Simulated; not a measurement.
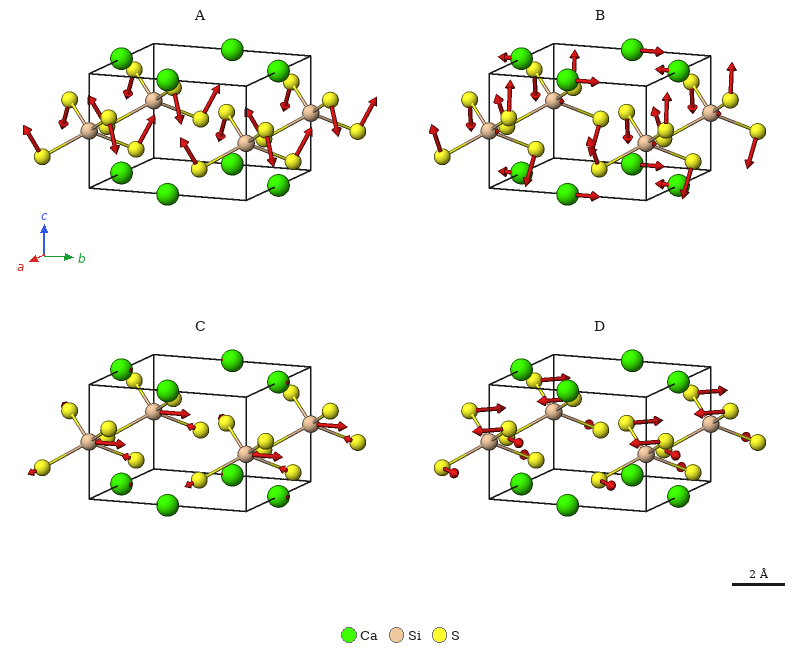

Four optical modes of a crystal of Ca2SiS4 (a generated structure) at the zone centre, in no order (one member of each degenerate set). Displacements are drawn as red arrows; their common scale and sign are arbitrary. Style: ball-and-stick. Shown: the cell of the calculation, slightly off an axis. Only the shorter bonds are drawn.

These are results of DFT PBE, scalar-relativistic, plane waves, PAW, not measurements. Set-up: plane-wave cutoff 420 eV; k-point mesh 4 × 4 × 6; occupations fixed; no spin polarisation.

Frequencies are those without the non-analytic (LO–TO) term.

Order them from the lowest to the highest frequency (imaginary ones first).

Answer. B (69 cm⁻¹), A (158 cm⁻¹), D (298 cm⁻¹), C (507 cm⁻¹). B, E: It mainly bends the Ca–S, S–Si bonds; the kinetic energy is shared as S 78 %, Ca 22 %. A, A₁: The Ca and Si atoms stay at rest; atoms of one kind move against one another, with no net shift of their sublattice; it mainly bends the Ca–S, S–Si bonds. D, B₁: The Ca and Si atoms stay at rest; atoms of one kind move against one another, with no net shift of their sublattice. C, E: It stretches the shortest S–Si bonds (2.16 Å); the kinetic energy is shared as Si 70 %, S 29 %, Ca 1 %. Not drawn: 1 imaginary level (88i cm⁻¹), so the structure is unstable.

Time and hardware: the PBE phonon run behind this took 16 min of wall time on one thread of Intel Xeon at 2.5 GHz (Skylake/Cascade Lake), with a peak memory of 1.6 GiB. The command was `dft run input.yaml --threads 1 --pin off --max-ram 2560MiB --backend cpu --events-out ev --progress --plain --runs-dir out`. The host was shared with other jobs. The program was a development build.
